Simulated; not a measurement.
# C(111) with OH on 75 % of the top atoms and H on the rest: bands and core levels

Wanted: the XPS lines and the band structure of C(111) with OH on 75 % of the top atoms and H on the rest.

Program: an electronic-structure code. Level of theory: DFT, PBE, plane-wave PAW, scalar-relativistic; PAW set soft_1. Results are calculated unless marked as measured.

**1. Starting point**

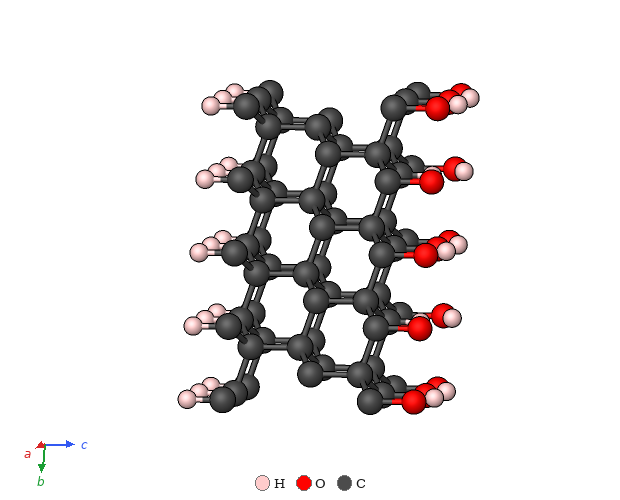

Start, viewed from the side, with the c axis across the page; hydrogen pink, oxygen red, carbon dark grey. 1×2×1 cells are drawn. Some periodic images of atoms are drawn too.

The cell holds 35 atoms: 8 H, 3 O and 24 C. Cell: a = 5.044 Å, b = 5.044 Å, c = 21.514 Å, α = 90.0°, β = 90.0°, γ = 60.0°. It derives from C. How the cell was made: terminated face; group: OH; share of top atoms: 0.75; rest: H; oxygen in back bonds: 0; lower face: H. Regions: ad, 7 atoms (3 O and 4 H); L1, 4 atoms (4 C); L2, 4 atoms (4 C); L3, 4 atoms (4 C); mid, 4 atoms (4 C); rest, 12 atoms (8 C and 4 H). Vacuum lies along c.

**2. Relaxation**

The cut or typed positions aren't at rest, and spectra shift with geometry, so the relaxation comes first. 12 atoms are held to stand for the bulk. A dipole correction cancels the field between unlike faces.

File input.yaml:

```yaml
crystal:
  lattice:
    - [5.044499777, 0.0, 0.0]
    - [2.5222498885, 4.3686649563, 0.0]
    - [0.0, 0.0, 21.5136689229]
  atoms:
    - { symbol: H, position: [0.174447426, 0.0, 0.674625466] }
    - { symbol: H, position: [0.674447426, 0.0, 0.674625466] }
    - { symbol: H, position: [0.174447426, 0.5, 0.674625466] }
    - { symbol: O, position: [0.0, 0.0, 0.656032636] }
    - { symbol: O, position: [0.5, 0.0, 0.656032636] }
    - { symbol: O, position: [0.0, 0.5, 0.656032636] }
    - { symbol: H, position: [0.5, 0.5, 0.639763909] }
    - { symbol: C, position: [0.0, 0.0, 0.592352191] }
    - { symbol: C, position: [0.5, 0.0, 0.592352191] }
    - { symbol: C, position: [0.0, 0.5, 0.592352191] }
    - { symbol: C, position: [0.5, 0.5, 0.592352191] }
    - { symbol: C, position: [0.833333333, 0.333333333, 0.568420796] }
    - { symbol: C, position: [0.333333333, 0.333333333, 0.568420796] }
    - { symbol: C, position: [0.833333333, 0.833333333, 0.568420796] }
    - { symbol: C, position: [0.333333333, 0.833333333, 0.568420796] }
    - { symbol: C, position: [0.833333333, 0.333333333, 0.496626612] }
    - { symbol: C, position: [0.333333333, 0.333333333, 0.496626612] }
    - { symbol: C, position: [0.833333333, 0.833333333, 0.496626612] }
    - { symbol: C, position: [0.333333333, 0.833333333, 0.496626612] }
    - { symbol: C, position: [0.166666667, 0.166666667, 0.472695217] }
    - { symbol: C, position: [0.666666667, 0.166666667, 0.472695217] }
    - { symbol: C, position: [0.166666667, 0.666666667, 0.472695217] }
    - { symbol: C, position: [0.666666667, 0.666666667, 0.472695217] }
    - { symbol: C, position: [0.166666667, 0.166666667, 0.400901033] }
    - { symbol: C, position: [0.666666667, 0.166666667, 0.400901033] }
    - { symbol: C, position: [0.166666667, 0.666666667, 0.400901033] }
    - { symbol: C, position: [0.666666667, 0.666666667, 0.400901033] }
    - { symbol: C, position: [0.0, 0.0, 0.376969639] }
    - { symbol: C, position: [0.5, 0.0, 0.376969639] }
    - { symbol: C, position: [0.0, 0.5, 0.376969639] }
    - { symbol: C, position: [0.5, 0.5, 0.376969639] }
    - { symbol: H, position: [0.0, 0.0, 0.325374534] }
    - { symbol: H, position: [0.5, 0.0, 0.325374534] }
    - { symbol: H, position: [0.0, 0.5, 0.325374534] }
    - { symbol: H, position: [0.5, 0.5, 0.325374534] }
kpoints:
  mp_grid: { grid: [6, 6, 1] }
scf:
  occupations: { method: fermi_dirac, width: 0.02 }
  n_extra_bands: 25
hamiltonian:
  xc: pbe
  pseudopotentials: { kind: paw, paw: { folder: soft_1 } }
output:
  forces: true
  write_potential: true
  volumetric_format: []
efield:
  axis: 3
  dipole_correction: true
relax:
  f_tol: 0.03
  max_steps: 70
  constraints: [{ sites: [23, 24, 25, 26, 27, 28, 29, 30, 31, 32, 33, 34] }]
```

Command:

```bash
$ dft run input.yaml --threads 4 --pin off --max-ram 11264MiB --backend cpu --events-out ev --progress --plain --runs-dir out
```

Numbers of over 12 decimals in the logs are rounded to 6 here.

What it wrote:

```text
scf.n_extra_bands = 25 over 61 filled bands (N_el = 122.0): the run solves 86 bands
Engine: dft, aarch64-unknown-linux-gnu
Pseudopotentials: kind: paw
Pseudopotential: H, paw, valence charge 1, recommended cutoff 420 eV (normal), soft_1/H.paw
Pseudopotential: O, paw, valence charge 6, recommended cutoff 420 eV (normal), soft_1/O.paw
Pseudopotential: C, paw, valence charge 4, recommended cutoff 420 eV (normal), soft_1/C.paw
Functional definition: PBE
  parameter kappa = 0.804
  parameter beta = 0.066725
  exchange = pbe_x(kappa = kappa, mu = beta*pi^2/3)
  correlation = pbe_c(beta = beta)
Crystal: 35 atoms, lattice volume = 474.112 Å³
Basis set: ecut = 420 eV, 9317 PW (Γ), exchange–correlation on 72×72×288 points (8 copies of the dense FFT grid, shifted against one another)
Bands: 86, of which v1, the nominal top of the filled ones, is band 61 counted from 1 (60 counted from 0)
Symmetry: 1 space group operations
Space group: P1 (ITA 1), of the structure as read, at distance tolerance 7.8e-5 Å
k-points: 20 of 36 (time reversal used)
Non-local potential: H, projectors of the file, l = 0: 2, l = 1: 1
Non-local potential: O, projectors of the file, l = 0: 2, l = 1: 2, l = 2: 1
Non-local potential: C, projectors of the file, l = 0: 2, l = 1: 2, l = 2: 1
PAW form: soft (Blöchl's): semilocal exchange-correlation on the pseudo side does not see the compensation charge
PAW one-centre angular grid: H, 110 points (default); XC on 64 Gauss nodes
PAW one-centre angular grid: O, 110 points (default); XC on 64 Gauss nodes
PAW one-centre angular grid: C, 110 points (default); XC on 64 Gauss nodes
Initial density: superposition of atomic densities (neutral atoms: chi_scale 0, normalization atom)
Initial wavefunctions: pseudopotential atomic-orbital guess
Functional: x = pbe(κ = 0.804, μ = 0.219515), c = pbe(β = 0.066725)
SCF iter   1: F=—  HF=-7859.806422 eV  |F-HF|=—  |Δ(HF+E_count)|=         —  Δρ=9.66e-2  dr2=3.66e1  ethr=3.10e-3  p=-0.000 e·Å  D=-2.86e-8 V/Å  ΔV_dip=0.00 eV  dr2_dipole=7.58e-2  V_vac-E_F(+/−)=6.79/6.79 eV  ⟨swp⟩=9.1  Hψ=10686  notcnv=0  defer=170
efield: sawtooth ramp at fractional position 0.9500 (placed from the atoms, in the widest stretch of the axis that holds none; the zero of the levels goes with the place), width 0.1000; the density the first Hamiltonian is built on has a dipole p = -0.000 e·Å; the dipole correction subtracts the counter field D = -2.86e-8 V/Å, which shifts the + side's vacuum level by +0.00 eV against the − side's; the planar-averaged density in the ramp window peaks in size at 6.2e-6 e/Å³
preconditioner: auto → Resta (q_TF=auto, 2.176 Å⁻¹)  ε∞=2.2  [insulator: Δε(μ)=5.423 eV  Ē_g=16.973 eV  σ=0.020 eV  W_gap=1.00  n_scr=80 (ndim 8)  ℏωp=18.8 eV  f_vac=0.539  D(μ)=0.00/eV (n_scr^D=0)  ε∞_Penn≈2.2  vacuum switching on, ρ_ref=2.1e-2 e/Å³]
SCF iter   2: F=—  HF=-7849.072987 eV  |F-HF|=—  |Δ(HF+E_count)|=    1.07e1  Δρ=4.35e-2  dr2=6.20e0  ethr=3.10e-3  p=-0.169 e·Å  D=-6.46e-2 V/Å  ΔV_dip=1.39 eV  dr2_dipole=2.10e-2  V_vac-E_F(+/−)=4.48/3.09 eV  ⟨swp⟩=7.3  Hψ=4849  notcnv=0  defer=383
SCF iter   3: F=—  HF=-7847.487152 eV  |F-HF|=—  |Δ(HF+E_count)|=    1.59e0  Δρ=1.36e-2  dr2=7.81e-1  ethr=3.10e-3  p=-0.023 e·Å  D=-8.59e-3 V/Å  ΔV_dip=0.18 eV  dr2_dipole=5.18e-2  V_vac-E_F(+/−)=2.58/2.39 eV  ⟨swp⟩=10.9  Hψ=4655  notcnv=0  defer=400
SCF iter   4: F=—  HF=-7847.349952 eV  |F-HF|=—  |Δ(HF+E_count)|=   1.37e-1  Δρ=3.59e-3  dr2=4.25e-2  ethr=6.40e-4  p=-0.139 e·Å  D=-5.30e-2 V/Å  ΔV_dip=1.14 eV  dr2_dipole=6.82e-3  V_vac-E_F(+/−)=2.99/1.85 eV  ⟨swp⟩=8.3  Hψ=4140  notcnv=0  defer=408
SCF iter   5: F=—  HF=-7847.355179 eV  |F-HF|=—  |Δ(HF+E_count)|=   5.23e-3  Δρ=1.24e-3  dr2=4.95e-3  ethr=3.48e-5  p=-0.090 e·Å  D=-3.43e-2 V/Å  ΔV_dip=0.74 eV  dr2_dipole=5.33e-4  V_vac-E_F(+/−)=2.73/2.00 eV  ⟨swp⟩=7.2  Hψ=3184  notcnv=0  defer=421
SCF iter   6: F=—  HF=-7847.357325 eV  |F-HF|=—  |Δ(HF+E_count)|=   2.15e-3  Δρ=3.77e-4  dr2=4.92e-4  ethr=4.06e-6  p=-0.101 e·Å  D=-3.85e-2 V/Å  ΔV_dip=0.83 eV  dr2_dipole=9.60e-5  V_vac-E_F(+/−)=2.79/1.96 eV  ⟨swp⟩=6.4  Hψ=3315  notcnv=0  defer=392
SCF iter   7: F=—  HF=-7847.357704 eV  |F-HF|=—  |Δ(HF+E_count)|=   3.79e-4  Δρ=1.13e-4  dr2=6.06e-5  ethr=4.04e-7  p=-0.095 e·Å  D=-3.62e-2 V/Å  ΔV_dip=0.78 eV  dr2_dipole=4.37e-6  V_vac-E_F(+/−)=2.75/1.98 eV  ⟨swp⟩=3.6  Hψ=2968  notcnv=0  defer=389
SCF iter   8: F=-7847.357735 eV  HF=-7847.357734 eV  |F-HF|=1.65e-6  |Δ(HF+E_count)|=   2.98e-5  Δρ=3.38e-5  dr2=3.18e-6  ethr=1.84e-8  p=-0.095 e·Å  D=-3.64e-2 V/Å  ΔV_dip=0.78 eV  dr2_dipole=1.18e-7  V_vac-E_F(+/−)=2.76/1.97 eV  ⟨swp⟩=12.2  Hψ=16673  notcnv=0
SCF 1 converged in 8 iterations: F = -7847.357735 eV  dr2 = 3.18e-6
  greatest PAW one-centre occupation: 0.865 electrons in one spin orbital (limit 2), on the O atom at site 5 (counted from 0), in its partial waves of l = 0
relax step   1: F+E_penalty+E_count = -7847.35773541 eV  Δ(F+E_penalty+E_count) = +0.000e0 eV  max|allowed force component| = 3.546e0 eV/Å  Δτ_max = 0.0000 Å  (8 SCF iters, dr2 threshold 2.25e-5 eV, accepted)
Initial density: handed on by an earlier stage of this run
Initial wavefunctions: those handed on with the density
iter 1 solved again at ethr=1.55e-4 eV; its pass at ethr=3.10e-3 eV (dr2=1.89e-1 eV) is discarded
SCF iter   1: F=—  HF=-7847.759098 eV  |F-HF|=—  |Δ(HF+E_count)|=         —  Δρ=1.03e-2  dr2=1.85e-1  ethr=1.55e-4  p=-0.095 e·Å  D=-3.64e-2 V/Å  ΔV_dip=0.78 eV  dr2_dipole=5.14e-4  V_vac-E_F(+/−)=2.75/1.96 eV  ⟨swp⟩=5.2  Hψ=7349  notcnv=0  defer=393
efield: sawtooth ramp at fractional position 0.9500 (handed on by an earlier solve), width 0.1000; the density the first Hamiltonian is built on has a dipole p = -0.095 e·Å; the dipole correction subtracts the counter field D = -3.64e-2 V/Å, which shifts the + side's vacuum level by +0.78 eV against the − side's; the planar-averaged density in the ramp window peaks in size at 8.9e-6 e/Å³
preconditioner: auto → Resta (q_TF=auto, 2.176 Å⁻¹)  ε∞=2.4  [insulator: Δε(μ)=2.321 eV  Ē_g=15.881 eV  σ=0.020 eV  W_gap=1.00  n_scr=80 (ndim 8)  ℏωp=18.8 eV  f_vac=0.561  D(μ)=0.00/eV (n_scr^D=0)  ε∞_Penn≈2.4  vacuum switching on, ρ_ref=1.8e-2 e/Å³]
SCF iter   2: F=—  HF=-7847.726072 eV  |F-HF|=—  |Δ(HF+E_count)|=   3.30e-2  Δρ=4.78e-3  dr2=3.54e-2  ethr=1.51e-4  p=-0.106 e·Å  D=-4.03e-2 V/Å  ΔV_dip=0.87 eV  dr2_dipole=2.19e-4  V_vac-E_F(+/−)=2.85/1.98 eV  ⟨swp⟩=5.0  Hψ=2859  notcnv=0  defer=389
[...]
SCF iter   5: F=—  HF=-7847.999025 eV  |F-HF|=—  |Δ(HF+E_count)|=   6.71e-7  Δρ=6.46e-6  dr2=1.49e-7  ethr=1.28e-9  p=-0.171 e·Å  D=-6.52e-2 V/Å  ΔV_dip=1.40 eV  dr2_dipole=4.29e-10  V_vac-E_F(+/−)=3.39/1.98 eV  ⟨swp⟩=2.1  Hψ=2547  notcnv=0  defer=395
SCF iter   6: F=-7847.999025 eV  HF=-7847.999025 eV  |F-HF|=2.46e-9  |Δ(HF+E_count)|=   5.53e-8  Δρ=2.15e-6  dr2=1.42e-8  ethr=8.20e-11  p=-0.171 e·Å  D=-6.52e-2 V/Å  ΔV_dip=1.40 eV  dr2_dipole=1.92e-10  V_vac-E_F(+/−)=3.39/1.98 eV  ⟨swp⟩=10.2  Hψ=12378  notcnv=0
SCF 9 converged in 6 iterations: F = -7847.999025 eV  dr2 = 1.42e-8
relax step   9: F+E_penalty+E_count = -7847.99902542 eV  Δ(F+E_penalty+E_count) = -7.327e-4 eV  max|allowed force component| = 7.498e-3 eV/Å  Δτ_max = 0.0204 Å  (6 SCF iters, accepted)
NSCF: frozen V_eff on 20 k-points
the band table was solved once a step of the walk had ended and its energy, with any forces and stress, was formed, with the checks that follow a solve (13060 applications of the Hamiltonian). They found nothing against the state; the energy, forces and stress were not computed again (output.eigenvalues in the input reference)
WARN: The output density's exchange-correlation potential varies sharply where the density is thin. Do not read a vacuum level from v_tot or v_xc, or from such a field of the output density. On a cell that repeats whose density bears no net charge and no dipole along the vacuum's axis use v_es (v_loc + v_h of the components); under efield.dipole_correction with no amplitude use v_es + v_field, which holds any externa [...]
SCF converged after 6 iterations
Free energy (F): -7847.999025 eV
Harris-Foulkes:  -7847.999025 eV  (|F-HF|=2.46e-9)
Internal energy: -7847.999025 eV  (E = F + TS)
E sigma→0 (E₀):  -7847.999025 eV
Fermi energy:    3.071843 eV
Dipole field:    D = -0.065227 V/Å  (p = -0.170903 e·Å, saw-weighted, corrected)
Work function:   Φ+ = 3.3862 eV   Φ− = 1.9829 eV
Levels:          The Fermi level and band energies are counted from a zero that moves with the ramp; work functions are not
--- Per-component energies (eV) ---
  E_band       = -868.769770
  E_kinetic    = 2772.882367
  E_local      = -91939.590784  (includes V_loc(G=0)·N_el)
  E_nonlocal   = 714.563437
  E_hartree    = 44840.747379
  E_xc         = -1428.917362
  E_vxc        = -1777.145022  (∫ρ·V_xc dr)
  E_paw        = -2893.824218  (= ΣΔE_a)
  E_vpaw       = -322.890975  (= ΣTr[D̂ρ^β])
  E_aug_tail   = -0.005324  (compensation charges beyond the density's cutoff)
  E_efield     = 0.005574  (sawtooth field / dipole correction)
  E_vefield    = 1.922551  (∫n·V_field dr)
  E_ewald      = 40086.139904
  E_smearing   = -0.000000  (= −TS)
  E_closure    = -0.000000  (closes the sum)
  Σ components = -7847.999025   (vs F -7847.999025, Δ=0.00e0)
--- Forces (eV/Å), atoms counted from 1 ---
  atom   1  H      0.00109282    -0.00105741    -0.00749751
  atom   2  H     -0.00509081     0.00012821     0.00108378
  atom   3  H     -0.00634859    -0.00280052    -0.00021230
  atom   4  O     -0.00389976    -0.00113659     0.00689886
  atom   5  O      0.00681941     0.00482551    -0.00118329
  atom   6  O      0.00489554     0.00405882    -0.00155423
  atom   7  H      0.00062717    -0.00031747     0.00046181
  atom   8  C      0.00168886     0.00095733    -0.00082945
  atom   9  C     -0.00287079    -0.00292546    -0.00195171
  atom  10  C     -0.00104608     0.00155101     0.00338035
  atom  11  C      0.00057375     0.00063057     0.00020040
  atom  12  C      0.00137656    -0.00185922    -0.00343662
  atom  13  C     -0.00028179    -0.00369261     0.00577279
  atom  14  C      0.00386095    -0.00022477    -0.00226147
  atom  15  C     -0.00278179     0.00252642     0.00009089
  atom  16  C     -0.00195434     0.00054946     0.00170108
  atom  17  C      0.00204877     0.00033728    -0.00149492
  atom  18  C     -0.00093184     0.00190393     0.00025812
  atom  19  C      0.00008459    -0.00319342    -0.00126427
  atom  20  C     -0.00011660    -0.00012538     0.00367442
  atom  21  C      0.00056825     0.00000653    -0.00156498
  atom  22  C     -0.00154418     0.00068570     0.00099371
  atom  23  C      0.00134864    -0.00007874    -0.00218398
  atom  24  C     -0.00466786    -0.00278945    -0.93213593
  atom  25  C      0.00778783    -0.01728190    -0.87313505
  atom  26  C     -0.00981669     0.01505431    -0.87429219
  atom  27  C      0.00669331     0.00335542    -0.85722852
  atom  28  C      0.00054551     0.00034004     0.75878537
  atom  29  C     -0.00012425     0.00193027     0.76959133
  atom  30  C      0.00155134    -0.00111674     0.76949564
  atom  31  C     -0.00064538    -0.00039012     0.78671913
  atom  32  H     -0.00029858    -0.00016539     0.11171489
  atom  33  H      0.00087622    -0.00129969     0.11363004
  atom  34  H     -0.00061358     0.00139600     0.11363851
  atom  35  H      0.00059258     0.00023130     0.11413918
  max |Σ_I F_I| component: 1.33e-5 eV/Å
--- Band table (eV; the first three rows and the last of 20) ---
  k-point 0: bands = [... 57 lower, 0.5121, 1.0177, 1.4614, 1.8915, 4.2521, 5.6389, 5.8161, 6.8712, ... 21 higher]
  k-point 1: bands = [... 57 lower, 0.2298, 0.5182, 1.0992, 1.5183, 4.4215, 5.8269, 6.0233, 6.6976, ... 21 higher]
  k-point 2: bands = [... 57 lower, -0.3399, -0.0320, 0.3834, 0.8740, 4.9095, 6.2455, 6.5054, 6.6424, ... 21 higher]
  k-point 19: bands = [... 57 lower, -0.5827, -0.5519, -0.1455, 1.5108, 5.6619, 5.6648, 6.7386, 7.0121, ... 21 higher]
--- Relaxed structure (9 steps of the walk, 9 accepted, 0 SCFs on fresh bases) ---
  F+E_penalty+E_count = -7847.99902542 eV   max|allowed force component| = 7.498e-3 eV/Å
  atoms:
    - { symbol: H, position: [0.097728, 0.101740, 0.674414] }
    - { symbol: H, position: [0.643523, 0.041752, 0.673945] }
    - { symbol: H, position: [0.044332, 0.641163, 0.674052] }
    - { symbol: O, position: [-0.00789912, -0.00815097, 0.659403] }
    - { symbol: O, position: [0.489608, -0.00766392, 0.658714] }
    - { symbol: O, position: [-0.00769884, 0.489322, 0.658715] }
    - { symbol: H, position: [0.502671, 0.502777, 0.642419] }
    - { symbol: C, position: [-0.000608673, -0.000698479, 0.592211] }
    - { symbol: C, position: [0.498790, -0.000496771, 0.592806] }
    - { symbol: C, position: [-0.000460907, 0.498706, 0.592777] }
    - { symbol: C, position: [0.499534, 0.499549, 0.591547] }
    - { symbol: C, position: [0.832169, 0.333518, 0.568710] }
    - { symbol: C, position: [0.333328, 0.333321, 0.568605] }
    - { symbol: C, position: [0.832643, 0.832621, 0.568947] }
    - { symbol: C, position: [0.333589, 0.832157, 0.568706] }
    - { symbol: C, position: [0.834063, 0.332817, 0.496696] }
    - { symbol: C, position: [0.333042, 0.333038, 0.496689] }
    - { symbol: C, position: [0.833313, 0.833259, 0.496786] }
    - { symbol: C, position: [0.332842, 0.834063, 0.496699] }
    - { symbol: C, position: [0.166713, 0.166705, 0.472627] }
    - { symbol: C, position: [0.666619, 0.166663, 0.472786] }
    - { symbol: C, position: [0.166700, 0.666604, 0.472782] }
    - { symbol: C, position: [0.666628, 0.666617, 0.472837] }
    - { symbol: C, position: [0.166667, 0.166667, 0.400901033] }
    - { symbol: C, position: [0.666667, 0.166667, 0.400901033] }
    - { symbol: C, position: [0.166666667, 0.666667, 0.400901033] }
    - { symbol: C, position: [0.666667, 0.666667, 0.400901033] }
    - { symbol: C, position: [0.0, 0.0, 0.376969639] }
    - { symbol: C, position: [0.5, 0.0, 0.376969639] }
    - { symbol: C, position: [-5.551115123125783e-17, 0.500000, 0.376969639] }
    - { symbol: C, position: [0.500000, 0.500000, 0.376969639] }
    - { symbol: H, position: [0.0, 0.0, 0.325374534] }
    - { symbol: H, position: [0.5, 0.0, 0.325374534] }
    - { symbol: H, position: [-5.551115123125783e-17, 0.500000, 0.325374534] }
    - { symbol: H, position: [0.500000, 0.500000, 0.325374534] }
```

Wall time 3.2 min (4 threads of Arm Neoverse V1, shared host); peak memory 1.4 GiB.

Step by step:

```csv
step,energy less that of the first step (eV),largest force component (eV/Å)
1,0.0000,3.5459
2,-0.3686,1.1371
3,-0.4946,0.6201
4,-0.5406,0.3468
5,-0.5646,0.6865
6,-0.6054,0.5505
7,-0.6406,0.0631
8,-0.6406,0.0633
9,-0.6413,0.0075
```

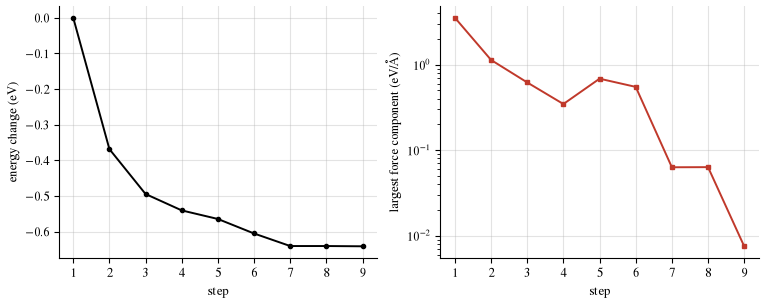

Energy and largest force along the relaxation.

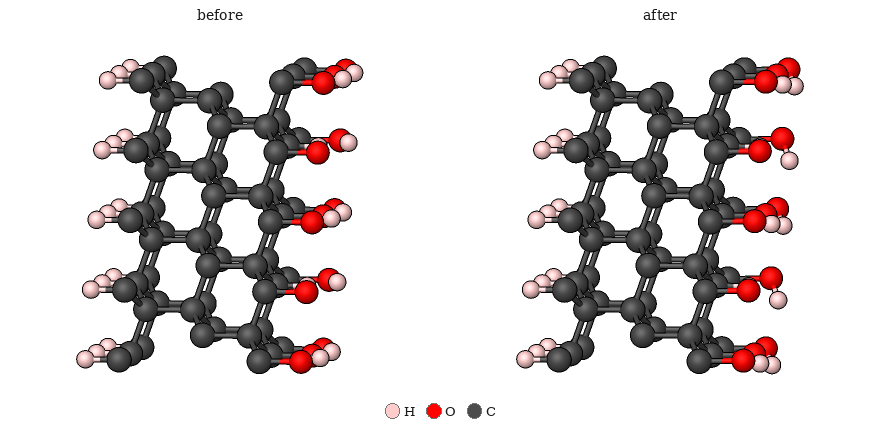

Before and after, at one scale.

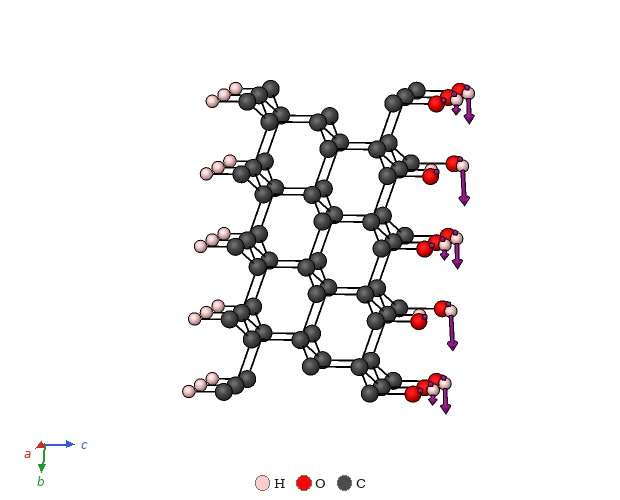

Displacements in the relaxation, exaggerated; the longest in the cell stands for 0.69 Å. 1×2×1 cells are drawn. Some periodic images of atoms are drawn too.

The atoms that moved most (Å):

```csv
atom,dx,dy,dz,length
H3,-0.300,0.617,-0.012,0.686
H1,-0.130,0.444,-0.005,0.463
H2,-0.051,0.182,-0.015,0.190
O4,-0.060,-0.036,0.073,0.101
O6,-0.066,-0.047,0.058,0.099
O5,-0.072,-0.033,0.058,0.098
H7,0.020,0.012,0.057,0.062
C11,-0.003,-0.002,-0.017,0.018
```

This step gave:

```yaml
free_energy: -7847.9990 eV
fermi_energy: 3.072 eV
symmetry_operations: 1
gap_on_the_k_mesh: 2.361 eV
ionisation_potential_upper_face: 4.567 eV
upper_vacuum_level_less_the_lowest_empty_level_kohn_sham_affinity: 2.206 eV
ionisation_potential_lower_face: 3.163 eV
```

The relaxation ends 18 meV an atom lower, with a largest force component of 0.0075 eV/Å on the free atoms.

[end of part 1 of 4]

[Logs are printed without paths, hosts, clocks, repeated set-up lines and the standing remarks that a program may print on its own settings, such as how far it seeks lower states.]

[Hosts, paths, dates, database ids (printed as entryN), source tags and the programs' standing remarks are cut or masked in the printed files.]

[Maps of the electrostatic potential energy from the program leave out the sawtooth potential of an applied field or a dipole correction, so their vacuum need not be flat; work functions include it.]
